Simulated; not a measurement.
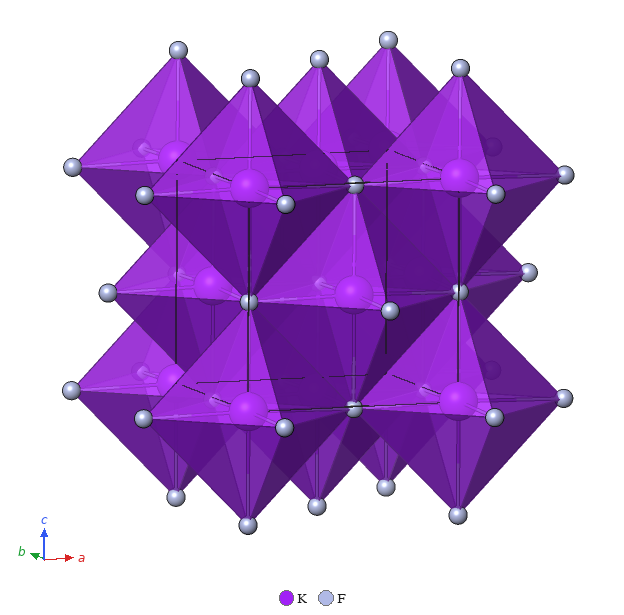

Shown here is a polyhedral view of the crystal, taken slightly off an axis. The drawn cell (a repeat of the simulation cell) is drawn as a box. Some neighbours outside the box are added. Cell: a = 5.51 Å, b = 5.38 Å, c = 5.57 Å, α = 90.90°, β = 90.04°, γ = 89.53°.

Origin: a generated cell, made by putting these elements into a known structure type (the compound may or may not exist in this form), with the atoms shaken; unrelaxed. An electronic-structure calculation with the program was run on it.

State composition, symmetry and coordination.

Its composition is KF. All rotations and mirrors are lost; the group is P1. It is a distorted form of a face-centred cubic structure, space group Fm-3m (No. 225) within 0.60 Å: rock salt (NaCl type). One cell contains 4 K, 4 F, 8 atoms in all. The polyhedra are KF6 octahedra; they share corners and edges. Each K has six F in a distorted octahedral arrangement at about 2.5 to 2.9 Å. About every F there are six K in a distorted octahedral arrangement at about 2.5 to 2.9 Å.

Level of theory and settings: DFT, PAW plane waves, r2SCAN, wavefunction cutoff 500 eV, k-points about 0.33 Å⁻¹ apart, Fermi-Dirac smearing of 0.1 eV, no spin polarisation.

Classify it as metallic or gapped, with the value.

An insulator at this level, with a gap of 6.66 eV on the k-mesh.

How charged are the atoms, by the Bader scheme?

K +0.88 e; F -0.88 e.

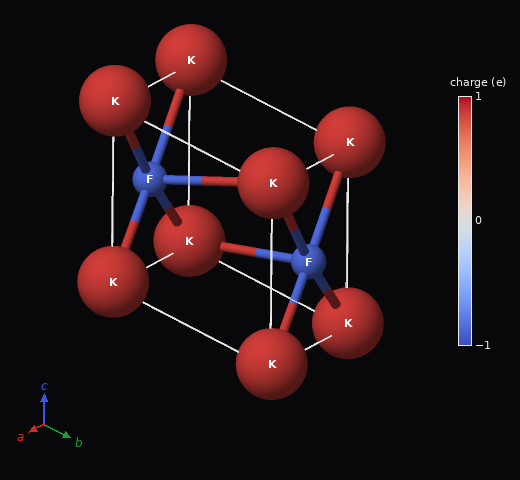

The atoms coloured by those charges. The run's cell of 2 atoms is drawn in a reduced setting, so axes and origin can differ from the first picture.

Are forces and stress small enough to call this relaxed?

No. The largest force is 0.40 eV/Å, on F and K. The pressure is -1.7 GPa. The stress isn't hydrostatic: its largest component is 2.9 GPa in size.

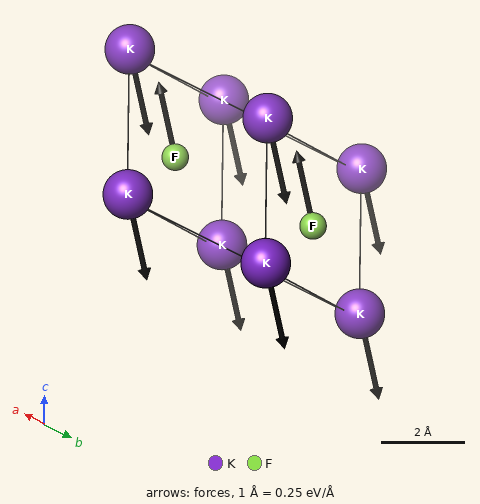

The forces as arrows. The run's cell of 2 atoms is drawn in a reduced setting, so axes and origin can differ from the first picture.

Time and hardware: the run behind this (2 atoms in its input) took 40 s (wall time) on one thread (processor not recorded). The program was a development build.
